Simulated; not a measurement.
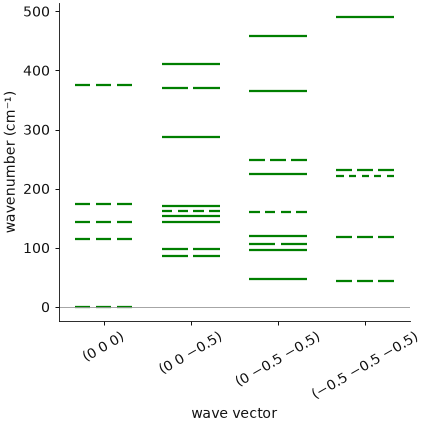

Plotted: phonon frequencies at several wave vectors (in fractions of the reciprocal vectors of the given cell) for KZnF₃, space group Pm-3m (No. 221) (cell built by us, not taken from a database). Imaginary frequencies are drawn as negative.

Structure:
```
CELL_PARAMETERS angstrom
4.12750 0.00000 0.00000
0.00000 4.12750 0.00000
0.00000 0.00000 4.12750
ATOMIC_POSITIONS crystal
K 0.00000 0.00000 0.00000
Zn 0.50000 0.50000 0.50000
F 0.00000 0.50000 0.50000
F 0.50000 0.00000 0.50000
F 0.50000 0.50000 0.00000
```

Calculation: harmonic phonon frequencies at the irreducible points of a q mesh with atoms at rest in the given cell, q in fractions of the reciprocal cell vectors, no long-range term at q = 0, imaginary frequencies are negative, the first points where there are many; plane waves with PAW datasets. Level: PBE, no spin polarisation.

wave cutoff 420 eV; k mesh 6×6×6; occupations fixed; pressure 0 GPa; phonon method linear response; q mesh 2×2×2.

### Is the structure dynamically stable by these modes?

No frequency is imaginary, so the structure is stable to these displacements at the wave vectors computed.

### Where does the highest mode lie?

The highest mode among the wave vectors computed lies at 489.5 cm⁻¹, at (−0.5 −0.5 −0.5) (at the zone centre itself the field of polar modes is left out).

Time and hardware: the PBE phonon run behind this took 10 min of wall time on one thread of Intel Xeon at 2.5 GHz (Skylake/Cascade Lake), with a peak memory of 0.89 GiB. Launch command: `dft run input.yaml --threads 1 --pin off --max-ram 2560MiB --backend cpu --events-out ev --progress --plain --runs-dir out`. The host was shared with other jobs. The program was a development build.
